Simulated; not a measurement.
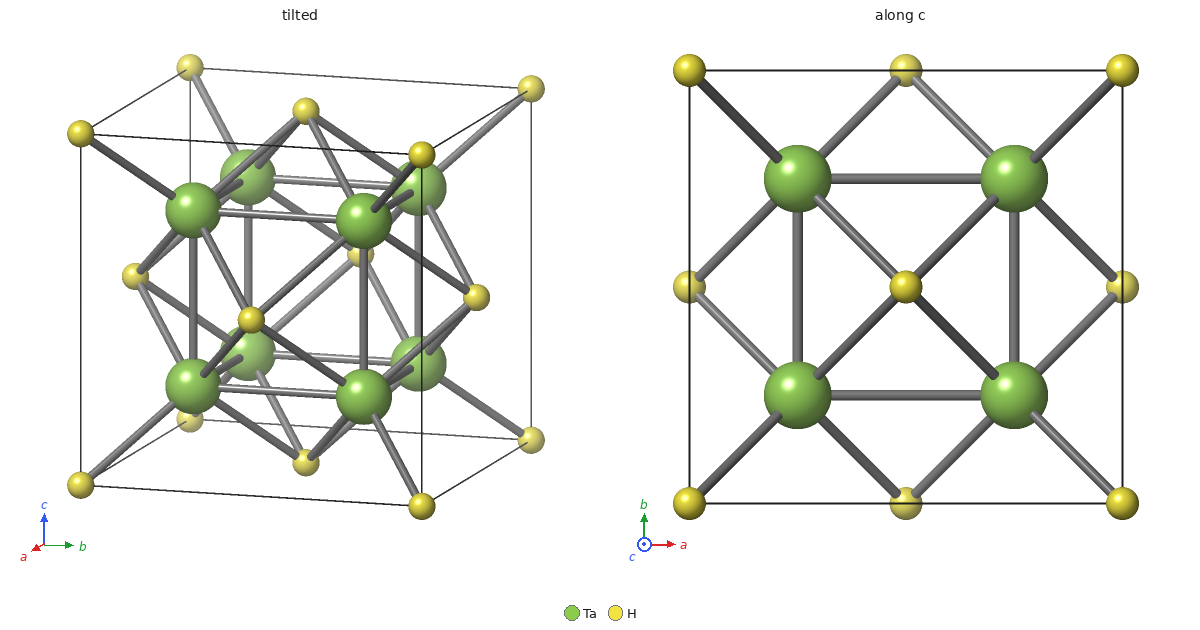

The image is a ball-and-stick drawing of a crystal, viewed slightly off an axis and along the c axis. The parallelepiped is the conventional unit cell. Cell: a = 5.51 Å, b = 5.51 Å, c = 5.51 Å, α = 90.00°, β = 90.00°, γ = 90.00°.

The structure comes from a random cell made by a generator, so it need not be a real form of the compound. Earlier steps of the study may have refined or changed the cell and positions. The program was used for an electronic-structure calculation on it.

Q: Caption:

A: Its composition is Ta₂H. The structure has Fm-3m (No. 225) symmetry and a face-centred cubic lattice. The arrangement is known as antifluorite. It has 12 atoms to the cell (8 Ta, 4 H). The neighbours of Ta are six Ta and four H (about 2.8 Å to Ta, 2.4 Å to H). The H atoms are each bonded to eight Ta in a cubic arrangement at about 2.4 Å. The bonds build a three-dimensional framework.

Method used: DFT PBE, scalar-relativistic, plane waves, PAW. It ran with a cutoff energy of 420 eV, k-points about 0.14 Å⁻¹ apart, Gaussian smearing of 0.1 eV, no spin polarisation.

Q: How large a gap does the method give, if there is one?

A: No gap: in this calculation bands cross the Fermi level.

Q: How charged are the atoms, by the Bader scheme?

A: Ta +0.21 e; H -0.43 e.

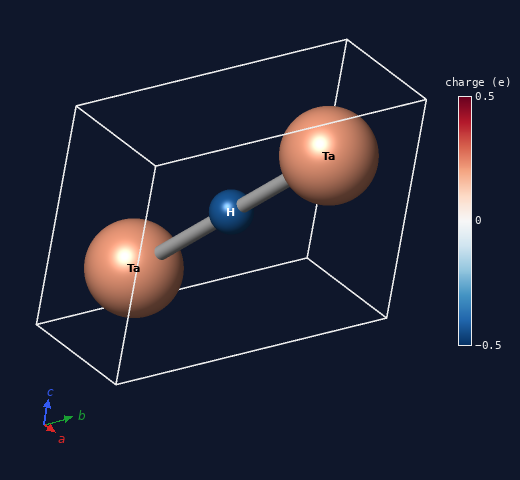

The atoms coloured by those charges. The run's cell of 3 atoms is drawn, so axes and origin can differ from the first picture.

Q: Do the forces and the stress vanish for this geometry?

A: Yes. All forces vanish to within 0.01 eV/Å. The pressure is 0.0 GPa, close to zero.

Time and hardware: the PBE single point behind this (3 atoms in its input) took 49 s of wall time on one thread of Intel Xeon Platinum 8259CL (Skylake/Cascade Lake), with a peak memory of 0.42 GiB. Command: `dft run input.yaml --threads 1 --pin off --max-ram 2560MiB --backend cpu --events-out ev --progress --plain --runs-dir out`. The host was shared, and the program was a development build.
